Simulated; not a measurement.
**Two runs on AlO2**

System: AlO2 (R-3m, 3 atoms in the cell).
Method of the first run: DFT PBE, scalar-relativistic, plane waves, PAW, spin-polarised.

The structure was made by a generator, so it may or may not be a known phase. Text and figures count atoms from 1; the logs count them from 0 in places.

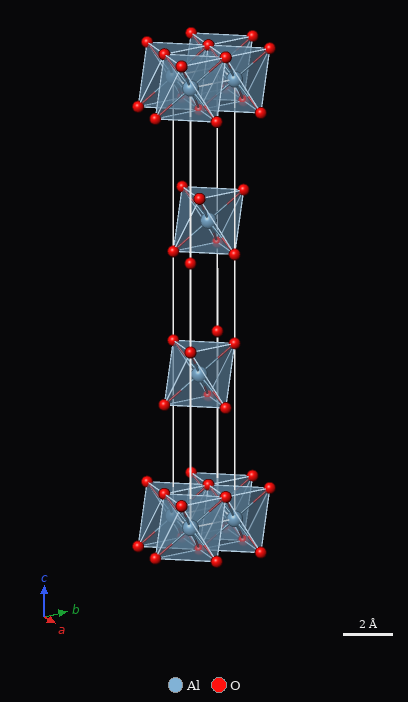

Fig. 1: The structure (polyhedral view of the cell 3 times as large as that of the calculation, set on its symmetry axes, seen slightly off an axis; polyhedra are completed across the faces of the cell).

**The input, the first run**
```yaml
crystal:
  lattice:
    - [1.30475632, 0.75330141, 6.17046183]
    - [-1.30475632, 0.75330141, 6.17046183]
    - [0.0, -1.50660283, 6.17046183]
  atoms:
    - { symbol: Al, position: [0.0, 0.0, 0.0] }
    - { symbol: O, position: [0.60123998, 0.60123998, 0.60123998], spin: 1.0 }
    - { symbol: O, position: [0.39876002, 0.39876002, 0.39876002], spin: 1.0 }
basis:
  ecutwfc: 420
kpoints:
  mp_grid: { grid: [6, 6, 6] }
hamiltonian:
  xc: pbe
scf:
  occupations: { method: gaussian, width: 0.1 }
  lower_state_search: "off"
output:
  forces: true
  stress: true
  eigenvalues: true
  populations: true
magnetization:
  spin_polarized: true
```

Command:
```bash
dft run input.yaml --threads 1 --pin off --max-ram 2048MiB --backend cpu --events-out ev --progress --plain --runs-dir out
```

Hardware: 1 thread of Arm Neoverse V1, 24 GiB of memory available, shared host.

**Output, shortened to warnings, some set-up lines, iterations and results (the first run)**
```
Basis set: ecut = 420 eV, 747 PW (Γ), FFT grids on a1−a3, a2−a3, a3, exchange–correlation on 36×36×90 points (8 copies of the dense FFT grid, shifted against one another)
Symmetry: 12 space group operations
k-points: 32 of 216
Initial density: superposition of atomic densities (chi_scale 0.1, normalization cell, long waves kept (reshape's long-wave potential 0.31 eV rms))
[...]
SCF iter   1: F=—  HF=-1671.999557 eV  |F-HF|=—  |Δ(HF+E_count)|=         —  Δρ=5.32e-2 (↑2.50e-2 ↓5.32e-2)  dr2=1.21e0  dr2_m=2.89e-1  M=1.000 μB ∫|m|=1.107 μB  β_m=0.30  …
SCF iter   2: F=—  HF=-1671.920259 eV  |F-HF|=—  |Δ(HF+E_count)|=   7.93e-2  Δρ=3.58e-2 (↑2.04e-2 ↓3.58e-2)  dr2=6.43e-1  dr2_m=1.53e-1  M=0.999 μB ∫|m|=1.091 μB  β_m=0.30  …
SCF iter   3: F=—  HF=-1671.756120 eV  |F-HF|=—  |Δ(HF+E_count)|=   1.64e-1  Δρ=2.13e-2 (↑2.04e-2 ↓2.13e-2)  dr2=6.00e-2  dr2_m=1.20e-1  M=0.923 μB ∫|m|=1.008 μB  β_m=0.30  …
SCF iter   4: F=—  HF=-1671.779811 eV  |F-HF|=—  |Δ(HF+E_count)|=   2.37e-2  Δρ=1.68e-2 (↑1.68e-2 ↓1.57e-2)  dr2=1.67e-2  dr2_m=7.90e-2  M=0.880 μB ∫|m|=0.958 μB  β_m=0.30  …
SCF iter   5: F=—  HF=-1671.797004 eV  |F-HF|=—  |Δ(HF+E_count)|=   1.72e-2  Δρ=1.23e-2 (↑1.18e-2 ↓1.23e-2)  dr2=2.84e-4  dr2_m=4.84e-2  M=0.849 μB ∫|m|=0.920 μB  β_m=0.30  …
[... 9 lines ...]
SCF iter  15: F=—  HF=-1671.842693 eV  |F-HF|=—  |Δ(HF+E_count)|=   3.47e-5  Δρ=6.17e-5 (↑4.55e-5 ↓6.17e-5)  dr2=2.63e-7  dr2_m=9.21e-7  M=0.468 μB ∫|m|=0.487 μB  β_m=0.81  …
SCF iter  16: F=-1671.842694 eV  HF=-1671.842694 eV  |F-HF|=9.28e-9  |Δ(HF+E_count)|=   8.56e-7  Δρ=7.60e-6 (↑7.60e-6 ↓7.43e-6)  dr2=8.71e-9  dr2_m=1.55e-8  M=0.467 μB …
SCF iter  17: F=-1671.842694 eV  HF=-1671.842694 eV  |F-HF|=5.83e-9  |Δ(HF+E_count)|=   7.24e-9  Δρ=6.42e-6 (↑6.42e-6 ↓6.29e-6)  dr2=4.99e-11  dr2_m=1.35e-8  M=0.467 μB …
SCF iter  18: F=-1671.842694 eV  HF=-1671.842694 eV  |F-HF|=3.64e-12  |Δ(HF+E_count)|=   1.08e-8  Δρ=3.24e-7 (↑3.24e-7 ↓2.47e-7)  dr2=2.67e-11  dr2_m=2.12e-11  M=0.467 μB …
SCF 1 converged in 18 iterations: F = -1671.842694 eV  dr2 = 2.67e-11
SCF converged after 18 iterations
Magnetization: 0.4672 μB (7.7336 up, 7.2664 down)
Absolute magnetization: 0.4868 μB (∫|ρ↑−ρ↓|, with the PAW one-centre terms)
Spin contamination: 0.0007 ħ² per cell (⟨S²⟩ above its minimum at these occupations)
Per-site moments (μB) at R_I (Å): [(0.00045224434671748255, 0.797385955133859), (0.21010825573073644, 0.7973859551338592), (0.2101082557307365, 0.797385955133859)]
Free energy (F): -1671.842694 eV
Harris-Foulkes:  -1671.842694 eV  (|F-HF|=3.64e-12)
Internal energy: -1671.834748 eV  (E = F + TS)
E sigma→0 (E₀):  -1671.838721 eV
Entropy (-TS):   -0.007946 eV (-2.649 meV/atom)
Fermi energy:    1.529509 eV
--- Per-component energies (eV) ---
  E_band       = -66.468235
  E_kinetic    = 375.868520
  E_local      = -1036.642537  (includes V_loc(G=0)·N_el)
  E_nonlocal   = 105.766580
  E_hartree    = 390.413246
  E_xc         = -188.341464
  E_vxc        = -218.579213  (∫ρ·V_xc dr)
  E_paw        = -782.386246  (= ΣΔE_a)
  E_vpaw       = -73.712666  (= ΣTr[D̂ρ^β])
  E_aug_tail   = 0.004744  (compensation charges beyond the density's cutoff)
  E_ewald      = -536.517590
  E_smearing   = -0.007946  (= −TS)
  E_closure    = -0.000000  (closes the sum)
  Σ components = -1671.842694   (vs F -1671.842694, Δ=0.00e0)
--- Forces (eV/Å), atoms counted from 1 ---
  atom   1  Al    -0.00000000    -0.00000000     0.00000000
  atom   2  O     -0.00000000    -0.00000000     2.09517237
  atom   3  O      0.00000000     0.00000000    -2.09517237
  max |Σ_I F_I| component: 2.31e-18 eV/Å
--- Stress (GPa, compression-positive) ---
       18.574132       0.000000       0.000000
        0.000000      18.574132       0.000000
        0.000000       0.000000     -22.338428
  P = ⅓ Tr σ = 4.9366 GPa (49.366 kbar)
--- Löwdin populations: 3 sites ---
  site symbol       q [e]    m [muB]
     0     Al      1.7872    -0.0244
     1      O      6.5283     0.2445
     2      O      6.5283     0.2445
  spilling = 0.010408 (of n_electrons = 15.000000)
```

The input of the second run differs as follows (lines with − go, lines with + come):
```diff
-    - { symbol: O, position: [0.60123998, 0.60123998, 0.60123998], spin: 1.0 }
-    - { symbol: O, position: [0.39876002, 0.39876002, 0.39876002], spin: 1.0 }
+    - { symbol: O, position: [0.60123998, 0.60123998, 0.60123998] }
+    - { symbol: O, position: [0.39876002, 0.39876002, 0.39876002] }
-  populations: true
-magnetization:
-  spin_polarized: true
```

What does this change do to the results?

With the same functional and potentials, the second run lies 4.6 meV per atom higher. The pressure goes from 4.94 to 4.73 GPa. The largest force goes from 2.095 to 2.034 eV/Å. The SCF takes 6 iterations against 18. The two runs start from different initial densities, which also moves the count.

**Output, shortened to warnings, some set-up lines, iterations and results (the second run)**
```
Basis set: ecut = 420 eV, 747 PW (Γ), FFT grids on a1−a3, a2−a3, a3, exchange–correlation on 36×36×90 points (8 copies of the dense FFT grid, shifted against one another)
Symmetry: 12 space group operations
k-points: 32 of 216
Initial density: superposition of atomic densities (neutral atoms: chi_scale 0, normalization atom), corrected by the library's trained network
[...]
SCF iter   1: F=—  HF=-1671.837002 eV  |F-HF|=—  |Δ(HF+E_count)|=         —  Δρ=8.93e-3  dr2=2.28e-2  ethr=1.77e-3  ⟨swp⟩=6.4  Hψ=2793  notcnv=0
SCF iter   2: F=—  HF=-1671.828234 eV  |F-HF|=—  |Δ(HF+E_count)|=   8.77e-3  Δρ=2.95e-3  dr2=2.55e-3  ethr=1.52e-4  ⟨swp⟩=2.4  Hψ=957  notcnv=0  defer=8
SCF iter   3: F=—  HF=-1671.828787 eV  |F-HF|=—  |Δ(HF+E_count)|=   5.52e-4  Δρ=1.58e-3  dr2=4.38e-4  ethr=1.70e-5  ⟨swp⟩=2.2  Hψ=671  notcnv=0  defer=8
SCF iter   4: F=—  HF=-1671.828826 eV  |F-HF|=—  |Δ(HF+E_count)|=   3.87e-5  Δρ=5.54e-4  dr2=8.62e-5  ethr=2.92e-6  ⟨swp⟩=2.4  Hψ=576  notcnv=0  defer=8
SCF iter   5: F=—  HF=-1671.828833 eV  |F-HF|=—  |Δ(HF+E_count)|=   7.01e-6  Δρ=9.85e-5  dr2=9.16e-7  ethr=5.75e-7  ⟨swp⟩=2.6  Hψ=597  notcnv=0  defer=8
SCF iter   6: F=-1671.828833 eV  HF=-1671.828833 eV  |F-HF|=4.04e-8  |Δ(HF+E_count)|=   3.87e-7  Δρ=1.30e-5  dr2=7.14e-8  ethr=6.67e-10  ⟨swp⟩=9.0  Hψ=2327  notcnv=0
SCF 1 converged in 6 iterations: F = -1671.828833 eV  dr2 = 7.14e-8
SCF converged after 6 iterations
Free energy (F): -1671.828833 eV
Harris-Foulkes:  -1671.828833 eV  (|F-HF|=4.04e-8)
Internal energy: -1671.811393 eV  (E = F + TS)
E sigma→0 (E₀):  -1671.820113 eV
Entropy (-TS):   -0.017440 eV (-5.813 meV/atom)
Fermi energy:    1.493225 eV
--- Per-component energies (eV) ---
  E_band       = -66.545525
  E_kinetic    = 375.796064
  E_local      = -1036.457091  (includes V_loc(G=0)·N_el)
  E_nonlocal   = 105.722372
  E_hartree    = 390.288678
  E_xc         = -188.317004
  E_vxc        = -218.547707  (∫ρ·V_xc dr)
  E_paw        = -782.331564  (= ΣΔE_a)
  E_vpaw       = -73.640947  (= ΣTr[D̂ρ^β])
  E_aug_tail   = 0.004741  (compensation charges beyond the density's cutoff)
  E_ewald      = -536.517590
  E_smearing   = -0.017440  (= −TS)
  E_closure    = -0.000000  (closes the sum)
  Σ components = -1671.828833   (vs F -1671.828833, Δ=0.00e0)
--- Forces (eV/Å), atoms counted from 1 ---
  atom   1  Al     0.00000000     0.00000000     0.00000000
  atom   2  O     -0.00000000    -0.00000000     2.03386617
  atom   3  O      0.00000000     0.00000000    -2.03386617
  max |Σ_I F_I| component: 2.31e-18 eV/Å
--- Stress (GPa, compression-positive) ---
       17.933875       0.000000       0.000000
        0.000000      17.933875       0.000000
        0.000000       0.000000     -21.673598
  P = ⅓ Tr σ = 4.7314 GPa (47.314 kbar)
```

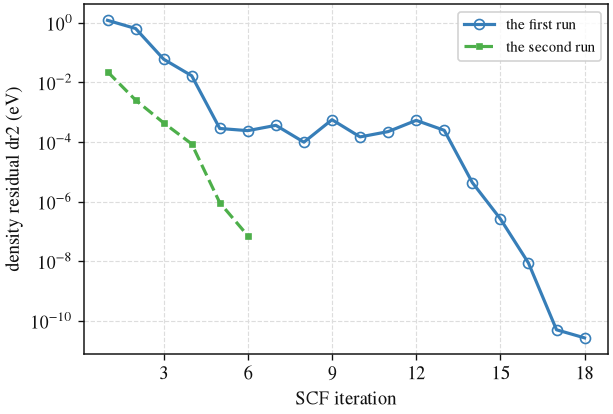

Fig. 2: Convergence of the two runs: density residual dr2 against the SCF iteration. The first run takes 18 iterations in all, and the second run takes 6.

**The two runs side by side**

| quantity | the first run | the second run |
| --- | --- | --- |
| outcome | converged | converged |
| free energy per atom (eV) | −557.2809 | −557.2763 |
| energy per atom, smearing taken to zero (eV) | −557.2796 | −557.2734 |
| gap on the mesh (eV) | 0.00 | 0.00 |
| net moment of the cell (μB) | 0.47 | – |
| absolute moment of the cell (μB) | 0.49 | – |
| pressure (GPa) | 4.94 | 4.73 |
| largest force (eV/Å) | 2.095 | 2.034 |
| SCF iterations | 18 | 6 |
| irreducible k-points | 32 | 32 |
| plane waves at Γ | 747 | 747 |
| wall time (shared host) | 5 s | 1.2 s |

For the second run: The cell holds an odd number of electrons but the run has no spin polarisation.
